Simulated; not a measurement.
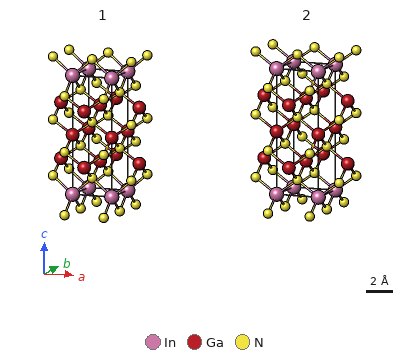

Two geometries of crystalline InGa$_{3}$N$_{4}$ (a generated structure, set up in P-4m2) (coarse preliminary run), drawn at one scale. One is the start of a relaxation, the other its converged end. Style: ball-and-stick. Shown: the cell of the calculation, slightly off an axis.

All numbers below come from DFT PBE, scalar-relativistic, plane waves, PAW. (plane-wave cutoff 420 eV; k-point mesh 6 × 6 × 2; occupations gaussian; smearing width 0.1 eV; no spin polarisation; cell and atoms relaxed; force threshold 0.04 eV/Å; at most 70 steps)

### Which one is relaxed?

Structure 1 is the relaxed one. The largest moves relative to the cell, 0.21 Å, are those of N atoms. By element the largest moves are N 0.21 Å, Ga 0.13 Å. In stays in place. The volume changes by −16.6 %, with a = b 3.510 → 3.294 Å (−6.1 %), c 9.927 → 9.395 Å (−5.4 %). Near-neighbour distances that change, for instance: Ga–N 2.149 → 1.985 Å. Bond angles that change, for instance: In–N–In 109.5° → 99.9°, N–In–N 109.5° → 99.9°, N–In–N 109.5° → 114.5°. The space group stays P-4m2 (No. 115). Over 4 accepted moves (6 points after the start) the energy falls by 1.813 eV per cell of the calculation. Largest force component: 1.9 eV/Å at the start, 0.0046 eV/Å at the end. Pressure: −16.86 GPa at the start and 0.00 GPa at the end. At 2 points the geometry stayed and the basis and grid were re-selected for the new cell (energy shift of 25.0 meV per cell of the calculation at most each time). Cost: 120 s on 1 thread of Intel(R) Xeon(R) Processor @ 2.50GHz (Skylake/Cascade Lake), on a shared host, peak memory 0.43 GiB.
